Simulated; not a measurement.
## Electronic structure of NaF in real space

```yaml
crystal:
  lattice:
    - [9.84503, 0.00000, 0.00000]
    - [-4.92252, 8.52605, 0.00000]
    - [0.00000, 0.00000, 3.07461]
  atoms:
    - { symbol: Na, position: [0.10347, 0.20695, 0.24649] }
    - { symbol: Na, position: [0.77014, 0.54028, 0.57983] }
    - { symbol: Na, position: [0.43681, 0.87361, 0.91316] }
    - { symbol: Na, position: [0.10347, 0.89653, 0.24649] }
    - { symbol: Na, position: [0.77014, 0.22986, 0.57983] }
    - { symbol: Na, position: [0.43681, 0.56319, 0.91316] }
    - { symbol: Na, position: [0.79305, 0.89653, 0.24649] }
    - { symbol: Na, position: [0.45972, 0.22986, 0.57983] }
    - { symbol: Na, position: [0.12639, 0.56319, 0.91316] }
    - { symbol: F, position: [0.56291, 0.12581, 0.08684] }
    - { symbol: F, position: [0.22957, 0.45914, 0.42017] }
    - { symbol: F, position: [0.89624, 0.79248, 0.75351] }
    - { symbol: F, position: [0.56291, 0.43709, 0.08684] }
    - { symbol: F, position: [0.22957, 0.77043, 0.42017] }
    - { symbol: F, position: [0.89624, 0.10376, 0.75351] }
    - { symbol: F, position: [0.87419, 0.43709, 0.08684] }
    - { symbol: F, position: [0.54086, 0.77043, 0.42017] }
    - { symbol: F, position: [0.20752, 0.10376, 0.75351] }
```

Space group R3m; a structure generated by program, which may or may not match a known phase.

Theory: DFT PBE, scalar-relativistic, plane waves, PAW.

The density is the valence pseudo-density of a PAW calculation; it isn't the true density close to the nuclei.

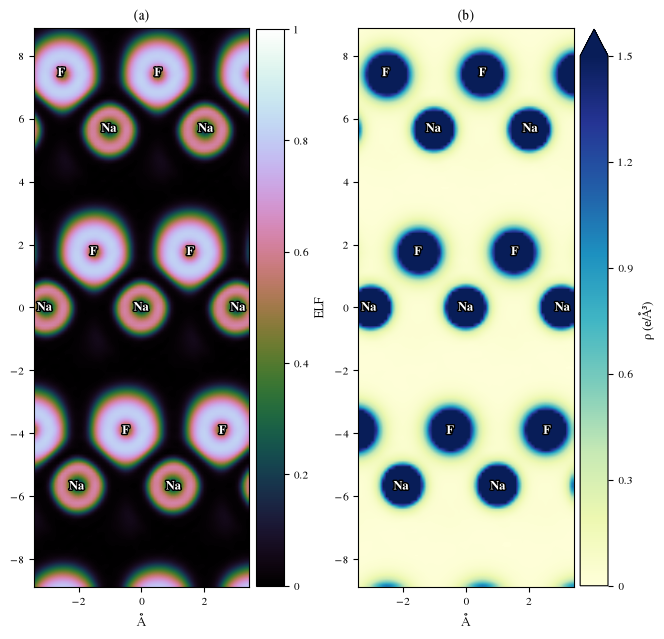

Figure 1. (a) ELF; (b) valence charge density (pseudo) on the (110) plane of the conventional cell.

Question: Describe what can be read from this map.

Answer: The plane passes through Na and F nuclei.
Na–F (2.36 Å): ρ is about 0.14 e/Å³ halfway; the ELF is about 0.05 at the midpoint; a largely ionic contact.
Between the atoms the lowest density in this plane is 0.004 e/Å³.
The features right at Na lie inside the PAW spheres, where the map follows smoothed inner orbitals and isn't to be read closely.

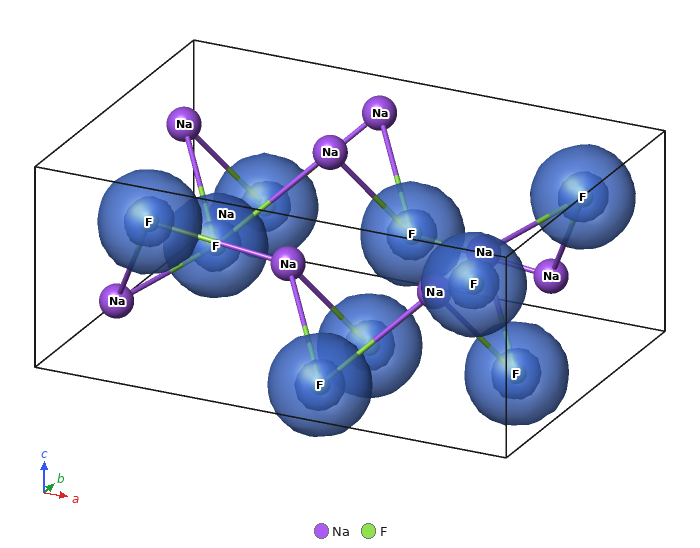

Figure 2. Isosurface of the ELF at 0.75 (blue), seen slightly off an axis. Core shells and regions of very low density are left out. Sticks mark near contacts.

Question: Identify the bonds, lone pairs and shells in this picture.

Answer: The ELF exceeds this value in nine regions wrapped around F (the valence shell of each), counted in one cell of 18 atoms. Regions shared between cells count once. Along the contacts the grid gives the following. Na–F (2.22 Å): the ELF is about 0.10 at the midpoint; an ionic contact with no shared pair. Na–F (2.33 Å): the ELF is about 0.10 at the midpoint (an ionic contact with no shared pair).

Question: Does the calculation give a band gap?

Answer: It is gapped, with a Kohn–Sham gap of 5.5 eV at the computed k-points, an upper bound to the gap of this method.

Timing: the PBE cell relaxation behind this (6 atoms in its input) needed 45 s of wall time on 4 threads of Arm Neoverse V2, with a peak memory of 0.65 GiB. Command: `dft run input.yaml --threads 4 --pin off --max-ram 8192MiB --backend cpu --events-out ev --progress --plain --runs-dir out`. The host was shared, and the program was a development build.
